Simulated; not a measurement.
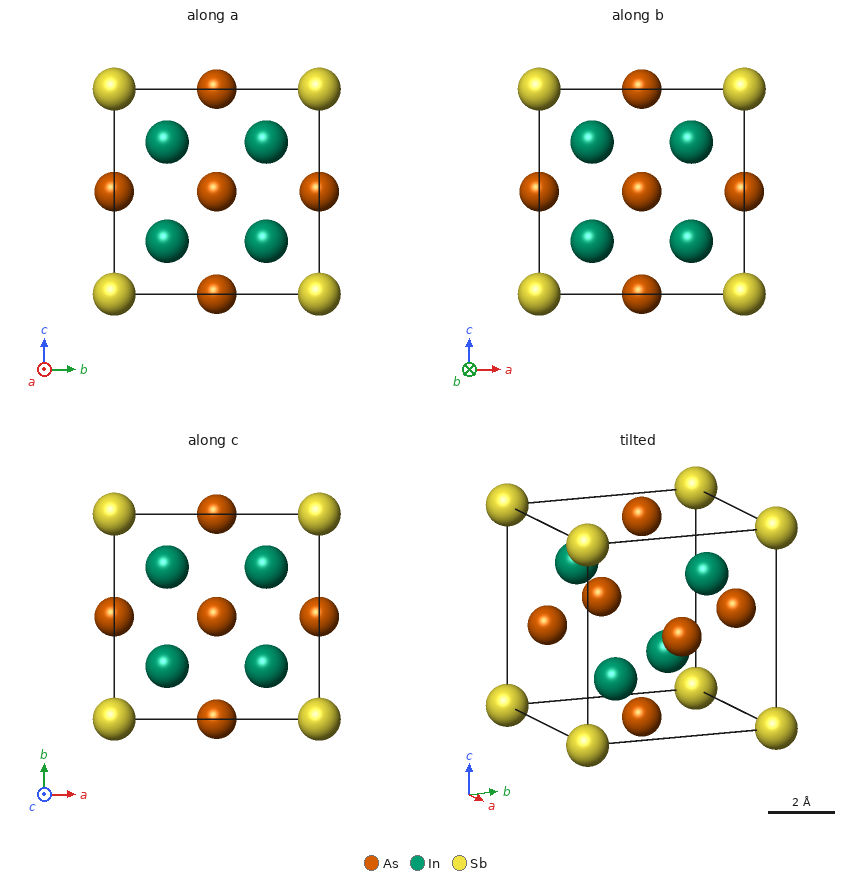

The crystal in a spheres-only representation, seen along the a axis, along the b axis, along the c axis and slightly off an axis. Thin lines show the conventional unit cell, with boundary atoms drawn in all their periodic places.

Lattice parameters: a = 6.2254 Å, b = 6.2254 Å, c = 6.2254 Å, α = 90.000°, β = 90.000°, γ = 90.000°.

Convert the drawing into a CIF with its space group and independent sites, with free fractional coordinates to two decimals.

```cif
data_structure
_symmetry_space_group_name_H-M 'P -4 3 m'
_symmetry_Int_Tables_number 215
_cell_length_a 6.2254
_cell_length_b 6.2254
_cell_length_c 6.2254
_cell_angle_alpha 90.000
_cell_angle_beta 90.000
_cell_angle_gamma 90.000
_cell_volume 241.27
loop_
_atom_site_label
_atom_site_type_symbol
_atom_site_symmetry_multiplicity
_atom_site_Wyckoff_symbol
_atom_site_fract_x
_atom_site_fract_y
_atom_site_fract_z
_atom_site_occupancy
As1 As 3 c 0.00 0.50 0.50 1
In1 In 4 e 0.74 0.26 0.26 1
Sb1 Sb 1 a 0.00 0.00 0.00 1
```

The starting point was a structure type filled with these elements by a generator (whether the compound takes this form wasn't checked). Earlier steps of the study may have refined or changed the cell and positions. It was run through an electronic-structure code as a DFT input.
